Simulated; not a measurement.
System: NaYSe₂, space group C2/m, 4 atoms in the cell, uniaxial (x) strain +0.5%.

```xyz
4
Lattice="2.0768 1.1931 6.9248 -2.0768 1.1931 6.9248 0.0000 -2.3862 6.9248" Properties=species:S:1:pos:R:3 pbc="T T T"
Na    2.0768    1.1931    6.9248
Y     0.0000    0.0000   10.3872
Se    0.0000   -0.0017    5.0598
Se    0.0000    0.0017   15.7145
```

Method: DFT, r2SCAN, plane waves, PAW, no spin polarisation, 8×8×8 k mesh, 500 eV cutoff.

What will the density of states look like?

There is a gap; over the k points computed it is 2.30 eV (indirect; the smallest direct gap is 3.24 eV). The upper group of valence states starts about 3.5 eV under the valence-band top (which lies at −1.1 eV on this axis), with a gap beneath it; it holds about 12 electrons a cell. Within the window shown, the tallest peak of the filled states lies 1.5 eV under the valence-band top, at about 7.1 states per eV and cell.

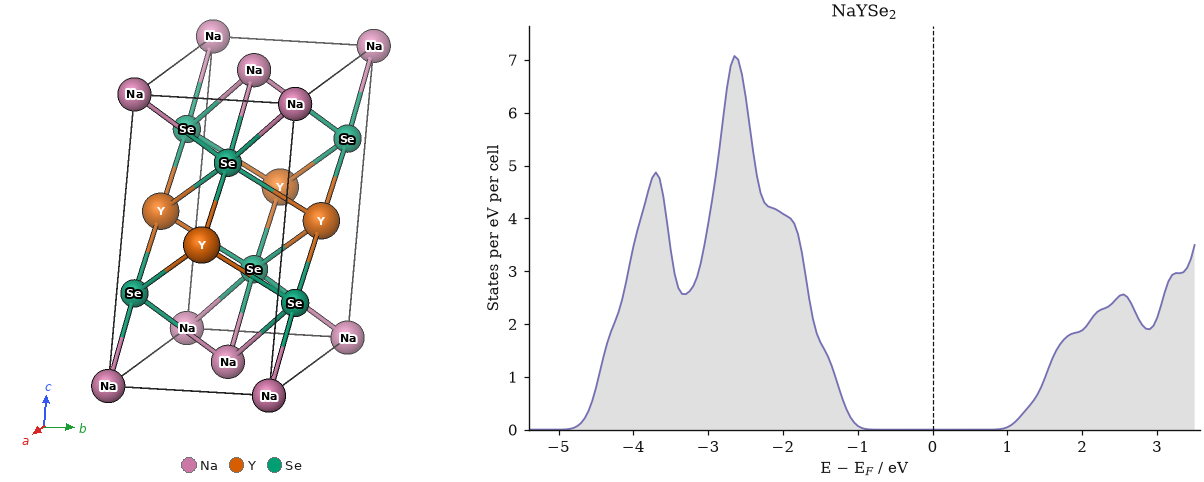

Density of states, beside the structure. Energies are counted from the Fermi level, put mid-gap where there is a gap. The curve is built from the levels of the k mesh with Gaussians 0.3 eV wide, which also blur the band edges.

Cost: the r2SCAN single point behind this (4 atoms in its input) took 72 s (wall time) on 2 threads (processor not recorded). The program was a development build.
